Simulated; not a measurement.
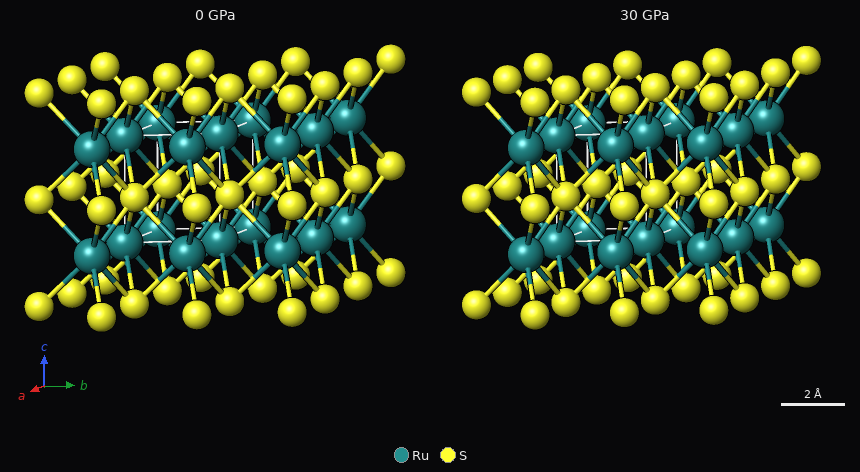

Solid RuS (a generated structure, set up in P-6m2), relaxed (cell and atoms) at several target pressures. The picture shows the first and the last member. A ball-and-stick model of the cell of the calculation, repeated 2 × 2 × 1 with one cell outlined, seen slightly off an axis.

Computed with an electronic-structure code: PBE, built-in PAW. Settings: plane-wave cutoff 420 eV; k-point mesh 9 × 9 × 8; occupations fermi-dirac; smearing width 0.05 eV; no spin polarisation; cell and atoms relaxed; force threshold 0.01 eV/Å.

| pressure (GPa) | volume (Å³/atom) | a (Å) | c (Å) |
| --- | --- | --- | --- |
| 0 | 14.126 | 3.082 | 3.435 |
| 2 | 13.963 | 3.065 | 3.433 |
| 5 | 13.737 | 3.041 | 3.431 |
| 10 | 13.403 | 3.005 | 3.429 |
| 20 | ? | ? | ? |
| 30 | 12.393 | 2.892 | 3.423 |

Question: One row is withheld. What does the calculation give there?

Answer: Murnaghan's form V = V₀(1 + B′P/B₀)^(−1/B′), with V₀ = 14.126 Å³ from the row at zero pressure, fits the other rows with B₀ = 169 GPa and B′ = 4.48 (largest miss 0.003 Å³). At 20 GPa it gives 14.126 × (1 + 4.48 × 20/169)^(−1/4.48) = 12.846 Å³ per atom. The calculation gives 12.845 Å³/atom (a = 2.943 Å, c = 3.426 Å). The estimate is 0.001 Å³/atom too high. From the first member to the last: Ru–Ru 3.082 → 2.892 Å, Ru–S 2.473 → 2.391 Å.

The whole series:

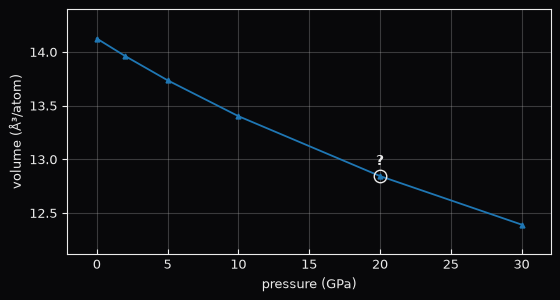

Whether another phase lies lower wasn't checked.

Run times: 6 timed runs behind this (PBE cell relaxation; inputs of 2 atoms) needed 12 to 15 s of wall time each (median 13 s), on 2 threads of Arm Neoverse V1. Launch command: `dft run input.yaml --threads 2 --pin off --max-ram 5632MiB --backend cpu --events-out ev --progress --plain --runs-dir out`. The hosts were shared with other jobs. The program was a development build.
